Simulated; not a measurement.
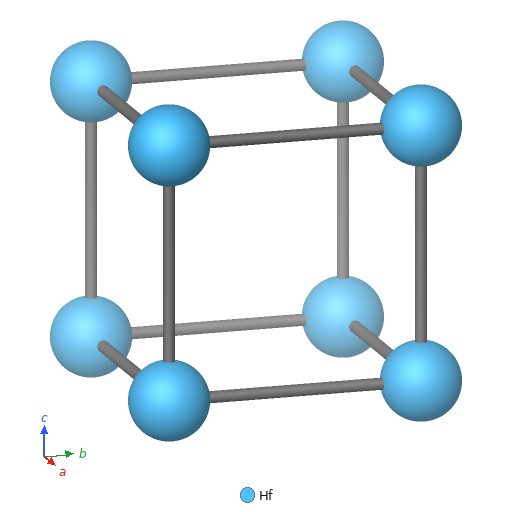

System: Hf, space group Pm-3m (No. 221). The picture shows the conventional cell.

The given structure:
```cif
data_structure
_symmetry_space_group_name_H-M 'P 1'
_symmetry_Int_Tables_number 1
_cell_length_a 2.8240
_cell_length_b 2.8240
_cell_length_c 2.8240
_cell_angle_alpha 90.000
_cell_angle_beta 90.000
_cell_angle_gamma 90.000
_cell_volume 22.52
loop_
_atom_site_label
_atom_site_type_symbol
_atom_site_fract_x
_atom_site_fract_y
_atom_site_fract_z
_atom_site_occupancy
Hf1 Hf 0.00000 0.00000 0.00000 1
```

Calculation: plane-wave DFT, scalar-relativistic PAW made under PBE with cores redone for the functional, no dispersion; the given relaxed cell is scaled uniformly, energy at zero smearing counts from the unscaled cell, pressure at the given Fermi-Dirac smearing is positive in compression. Level: LDA, no spin polarisation.

| setting | value |
| --- | --- |
| wave cutoff | 420 eV |
| smearing width | 0.1 eV |
| k mesh | 13×13×13 |

V(given) is 22.52 Å³/atom.

Describe the result: the energy change per atom against V/V(given). The V/V(given) takes the values 0.88, 0.92, 0.96, 1.00, 1.04, 1.08, 1.12.

A third-order Birch–Murnaghan fit gives V0 = 22.55 Å³/atom, B0 = 90.3 GPa and B′ = 3.7. The energy change per atom is 114 meV at V/V(given) 0.88 and 75 meV at 1.12; the lowest computed point is at V/V(given) 1.00 (0 meV), and no other minimum shows.

```csv
V/V(given),energy change per atom (meV)
0.88,114
0.92,48
0.96,12
1.00,0
1.04,9
1.08,35
1.12,75
```

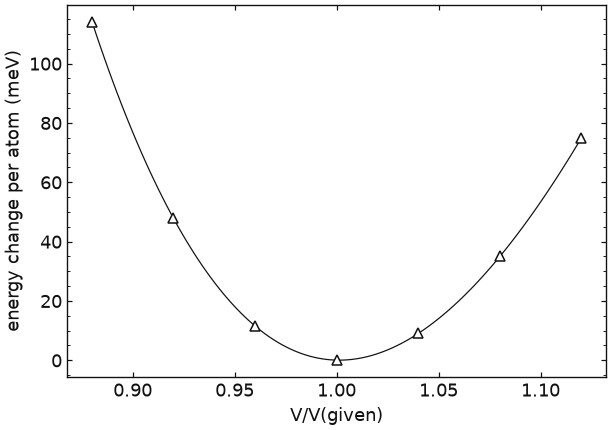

Cost: 7 timed runs behind this needed 0.76 to 1.1 s of wall time each (median 0.83 s), on 2 threads (processor not recorded). The program was a development build.
